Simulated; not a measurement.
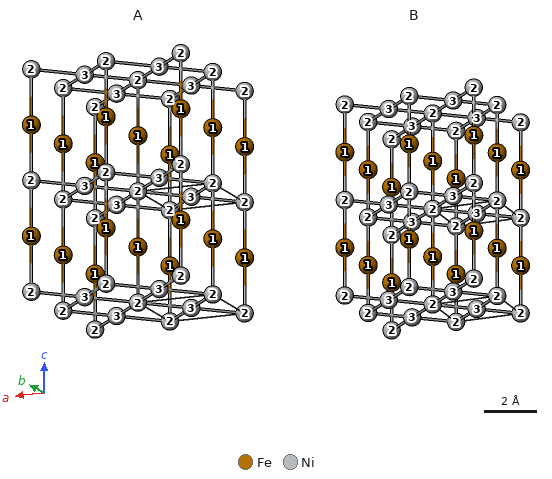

Two geometries of a crystal of FeNi₂ (a generated structure, set up in Cmmm) (coarse preliminary run), drawn at one scale. One is the start of a relaxation, the other its converged end. A ball-and-stick model of the cell of the calculation, repeated 2 × 2 × 2 with one cell outlined, seen from a free direction.

Method: DFT PBE, scalar-relativistic, plane waves, PAW. Set-up: plane-wave cutoff 420 eV; k-point mesh 6 × 6 × 4; occupations gaussian; smearing width 0.1 eV; collinear spin; cell and atoms relaxed; force threshold 0.04 eV/Å; at most 70 steps.

**Which one is relaxed?**

Structure A is the relaxed one. After 8 accepted moves (10 points after the start) the energy has fallen by 1415 meV per atom. All forces vanish by symmetry, so only the cell relaxes. The pressure goes from 111.61 to −0.09 GPa. The SCF was repeated twice at an unchanged geometry on a basis and grid sized afresh for the cell, which shifted the energy by 70.7 meV per atom at most. The atoms keep their places relative to the cell (all moves are under 0.005 Å). The drawn cell changes as follows: a = b 2.836 → 3.172 Å (+11.9 %), c 3.853 → 4.487 Å (+16.5 %), γ 98.6° → 90.0°; the volume changes by +47.4 %. Some distances before and after: Ni2–Ni3 1.849 → 2.243 Å, Fe1–Ni2 1.926 → 2.244 Å, Ni2–Ni3 (another image) 2.150 → 2.243 Å. The space group (tolerance 0.01 Å) goes from Cmmm (No. 65) to P4/mmm (No. 123). Cost: 26 s on 4 threads of Arm Neoverse V1, with other jobs on the host, peak memory 0.43 GiB.

Limits of the set-up: the k-point mesh may be coarse for a cell with partly filled bands.
